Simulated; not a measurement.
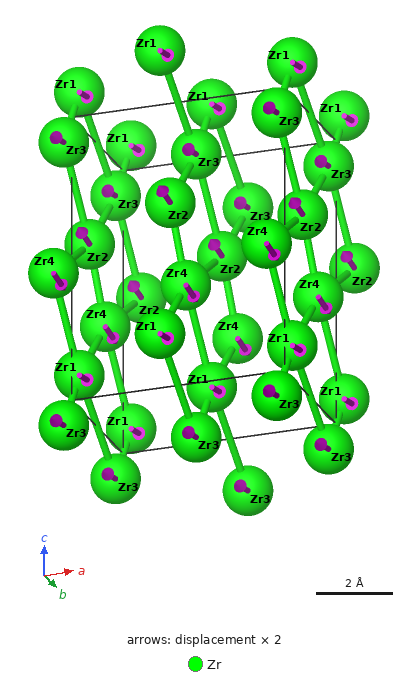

This is a relaxation of crystalline Zr (built on the iodine_64 type) (coarse preliminary run). The starting structure is drawn; purple arrows show the displacements (the part carried along by the change of the cell is left out), 2 times their true length.

The picture is a ball-and-stick view of the conventional cell (2 times the calculation's cell), seen from a free direction. Lengths and directions refer to the drawn axes.

Case: iodine type (Cmce, No. 64).

All numbers below come from DFT PBE, scalar-relativistic, plane waves, PAW. Settings: plane-wave cutoff 420 eV; k-point mesh 6 × 6 × 2; occupations gaussian; smearing width 0.1 eV; no spin polarisation; cell and atoms relaxed; force threshold 0.04 eV/Å; at most 70 steps.

Q: What happened in the run?

A: The largest moves relative to the cell, 0.46 Å, are those of Zr1, Zr2, Zr3 and Zr4. Zr2 goes roughly along −b. The drawn cell changes as follows: a 6.049 → 4.541 Å (−24.9 %), b 3.998 → 4.537 Å (+13.5 %), c 8.155 → 9.016 Å (+10.6 %); the volume changes by −5.8 %. Among the contacts that change: Zr1–Zr3 2.254 → 3.197 Å, Zr1–Zr4 3.722 → 3.199 Å, Zr1–Zr3 (another image) 3.665 → 3.199 Å, Zr1–Zr1 3.626 → 3.210 Å. Bond angles that change, for instance: Zr3–Zr1–Zr4 105.2° → 89.6°, Zr3–Zr1–Zr4 167.0° → 180.0°, Zr3–Zr1–Zr4 169.5° → 180.0°. The space group (tolerance 0.01 Å) goes from Cmce (No. 64) to I4/mmm (No. 139). Over 8 accepted moves (9 points after the start) the energy falls by 809 meV per atom. Largest force component: 3 eV/Å at the start, 0.0011 eV/Å at the end. The pressure goes from 2.41 to −0.21 GPa. The SCF was repeated once at an unchanged geometry on a basis and grid sized afresh for the cell, which shifted the energy by 0.9 meV per atom at most.

Limits of the set-up: the k-point mesh may be coarse for a cell with partly filled bands.

Cost: the PBE cell relaxation behind this (4 atoms in its input) took 37 s on one thread (processor not recorded). The program was a development build.
